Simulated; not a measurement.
System: EuGa₂.

The calculation's input:

```
crystal:
  lattice:
    - [4.3016554, 0.0, 0.0]
    - [-2.1508277, 3.72534286, 0.0]
    - [0.0, 0.0, 4.65766928]
  atoms:
    - { symbol: Eu, position: [0.0, 0.0, 0.0], spin: 7.45 }
    - { symbol: Ga, position: [0.3333333333, 0.6666666667, 0.5] }
    - { symbol: Ga, position: [0.6666666667, 0.3333333333, 0.5] }
basis:
  ecutwfc: 420
kpoints:
  mp_grid: { grid: [9, 9, 8] }
hamiltonian:
  xc: pbe
scf:
  occupations: { method: gaussian, width: 0.05 }
  lower_state_search: "off"
output:
  forces: true
  stress: true
  eigenvalues: true
  populations: true
  hubbard: { sites: [{ species: Eu, l: f }] }
  write_density: true
  write_potential: true
  elf: true
  volumetric_format: npy
magnetization:
  spin_polarized: true
relax:
  adjacent_minimum: "off"
  f_tol: 0.005
  max_steps: 80
  cell: { stress_tol: 0.05 }
```

Run with:

```sh
dft run input.yaml --threads 8 --pin off --max-ram 14336MiB --backend cpu --events-out ev --progress --plain --runs-dir out
```

Below, planes, directions and counts refer to the conventional cell (a = 4.32 Å, b = 4.32 Å, c = 4.44 Å, α = 90.00°, β = 90.00°, γ = 120.00°).

The fields are those of the run's last geometry, not of the input's.

Space group P6/mmm; a generated structure, not necessarily the stable one; built by placing these elements on a known structure type; no Hubbard U on the f states and no spin–orbit coupling; spin-polarised.

Method: DFT PBE, scalar-relativistic, plane waves, PAW.

**What will maps of the valence pseudo-density, electron localisation function and spin density show?**

Ga–Ga (2.50 Å): the density is about 0.37 e/Å³ at the midpoint; the ELF reaches about 0.55 near the midpoint.
Eu–Ga (3.34 Å): the density is about 0.11 e/Å³ at the midpoint; the ELF is about 0.15 at the midpoint (no shared electron pair shows on this line).
The largest spin moments sit on Eu: +6.8 μB in one cell of 3 atoms: parallel main moments, as the calculation's own cell holds one site of this kind. The cell of the calculation (3 atoms) carries 7.0 μB of net spin moment.

**Does the calculation give a band gap?**

It is gapless in this calculation (a metal or semimetal).

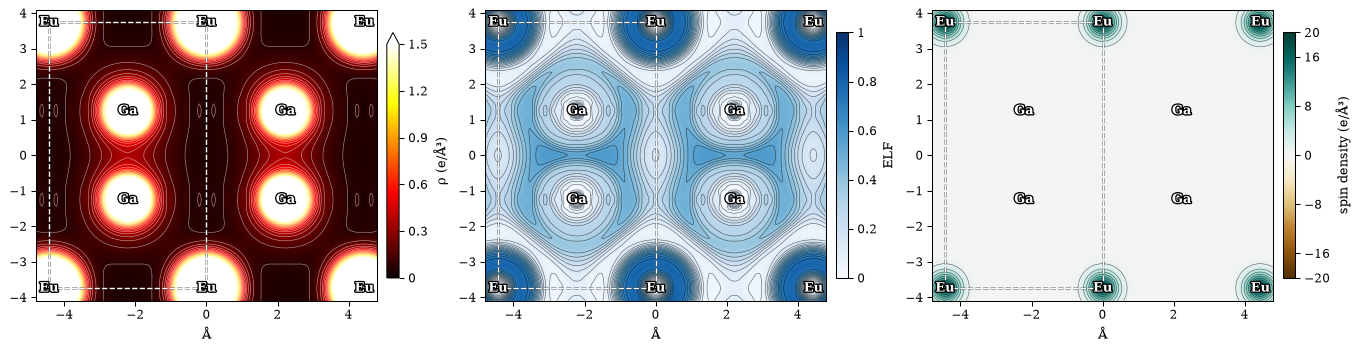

Computed valence pseudo-density, electron localisation function and spin density on the (110) plane of the conventional cell, in this order. 

In a PAW calculation such maps are meaningful between the atoms, not at the nuclei.

The PBE cell relaxation behind this (3 atoms in its input) took 7.9 s of wall time on 8 threads of AMD EPYC 9R45 (Zen 5), with a peak memory of 0.71 GiB. The host was shared, so the time is rough. The program was a development build.
